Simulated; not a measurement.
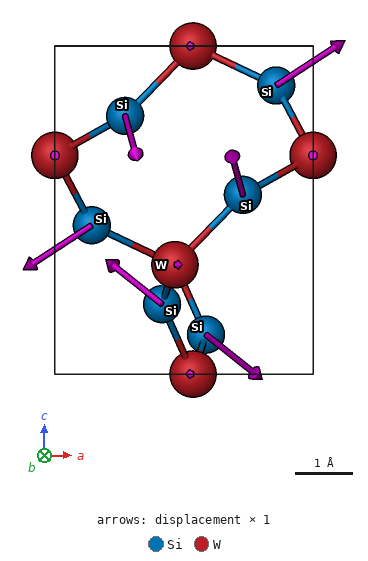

This is a relaxation of a crystal of Si$_{2}$W (built on the quartz_152 type) (coarse preliminary run). The starting structure is drawn; purple arrows show the displacements (the part carried along by the change of the cell is left out), at their true length.

The picture is a ball-and-stick view of the cell of the calculation, seen along the b axis.

Case: quartz type (P3_121, No. 152).

Computed with DFT PBE, scalar-relativistic, plane waves, PAW.

Input
```yaml
crystal:
  lattice:
    - [5.2422917671, 0.0, 0.0]
    - [-2.6211458836, 4.5399578443, 0.0]
    - [0.0, 0.0, 5.7672692887]
  atoms:
    - { symbol: Si, position: [0.415, 0.272, 0.213] }
    - { symbol: Si, position: [0.728, 0.143, 0.5463333333] }
    - { symbol: Si, position: [0.857, 0.585, 0.8796666667] }
    - { symbol: Si, position: [0.272, 0.415, 0.787] }
    - { symbol: Si, position: [0.143, 0.728, 0.4536666667] }
    - { symbol: Si, position: [0.585, 0.857, 0.1203333333] }
    - { symbol: W, position: [0.465, 0.0, 0.3333333333] }
    - { symbol: W, position: [0.0, 0.465, 0.6666666667] }
    - { symbol: W, position: [0.535, 0.535, 0.0] }
basis:
  ecutwfc: 420
kpoints:
  mp_grid: { grid: [6, 6, 4] }
hamiltonian:
  xc: pbe
scf:
  occupations: { method: gaussian, width: 0.1 }
  lower_state_search: "off"
output:
  forces: true
  stress: true
  eigenvalues: true
relax:
  adjacent_minimum: "off"
  f_tol: 0.04
  max_steps: 70
  cell: { stress_tol: 0.4 }
```

Command:
```bash
dft run input.yaml --threads 1 --pin off --max-ram 2560MiB --backend cpu --events-out ev --progress --plain --runs-dir out
```

> Atoms of which element are displaced furthest, and by how much?

Silicon: up to 1.53 Å, against 0.16 Å for tungsten.

> What did the optimiser do to the structure, and how much energy did it gain?

The largest moves relative to the cell, 1.53 Å, are those of Si1, Si2, Si3, Si4, Si5 and Si6. Si6 goes roughly along [2 3 −1]. By element the largest moves are Si 1.53 Å, W 0.16 Å. The drawn cell changes as follows: a = b 5.242 → 4.616 Å (−11.9 %), c 5.767 → 6.641 Å (+15.2 %); the volume changes by −10.7 %. Among the contacts that change: Si1–W7 4.496 → 2.653 Å, Si1–Si4 2.779 → 4.617 Å, Si1–Si2 2.820 → 4.569 Å, Si1–Si6 2.784 → 4.178 Å. New near contacts form: Si1–W7 (3.76 → 2.69 Å), Si1–W7 (4.50 → 2.65 Å), Si1–W8 (3.85 → 2.59 Å), Si2–W8 (3.76 → 2.69 Å). Bond angles that change, for instance: W7–Si2–W8 144.0° → 75.2°, Si2–W8–Si4 110.9° → 59.1°, Si3–W8–Si5 108.3° → 126.1°. The space group (tolerance 0.01 Å) goes from P3_121 (No. 152) to P6_422 (No. 181). After 12 accepted moves (13 points after the start) the energy has fallen by 9885 meV per atom. The largest force component goes from 13 to 0.011 eV/Å. Pressure: 208.64 GPa at the start and 0.00 GPa at the end. At 1 point the geometry stayed and the basis and grid were re-selected for the new cell (energy shift of 0.9 meV per atom at most each time). Cost: 3.8 min on 1 thread of Arm Neoverse V2, on a shared host, peak memory 0.41 GiB.
